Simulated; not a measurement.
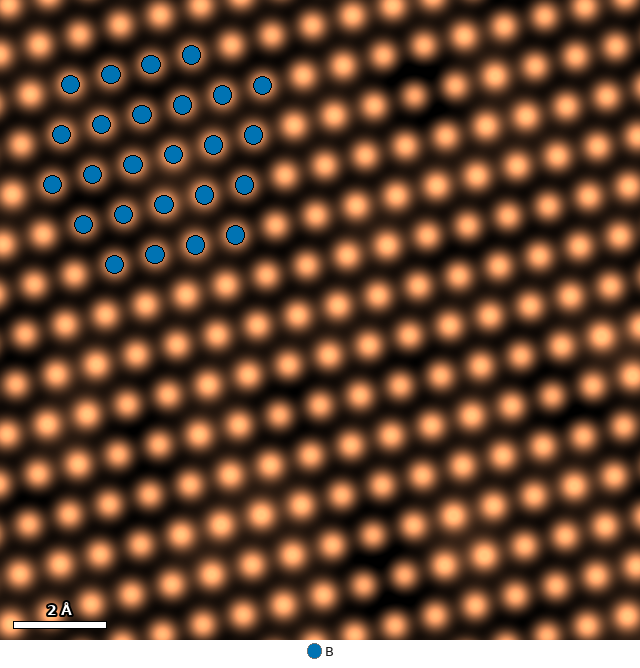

Dark-field STEM-like image of B (Fd-3m, No. 227) along [210]. Simulation: incoherent imaging, intensity Z^1.7 per atom, probe width 0.53 Å, thin sample. The probe carries 15 % of its weight in a tail 2.5 times as wide. The speckle of an amorphous layer was added. Structure: a calculation's starting geometry; the starting structure was generated, so it need not be a known form of this composition.

Coloured dots in one corner mark the columns of the model.

Q: What can be read from this image?

A: The columns repeat on a centred rectangular net of 0.91 × 2.03 Å (plane group c2mm). All columns are alike (B). The shortest distance between visible columns is 0.91 Å in projection. Along the beam the structure repeats every 9.07 Å (by the cell; the image doesn't show it).

Timing: the calculation behind this (2 atoms in its input) took 6.1 s (wall time) on one thread of Intel Xeon Platinum 8259CL (Skylake/Cascade Lake). The host was shared, and the program was a development build.
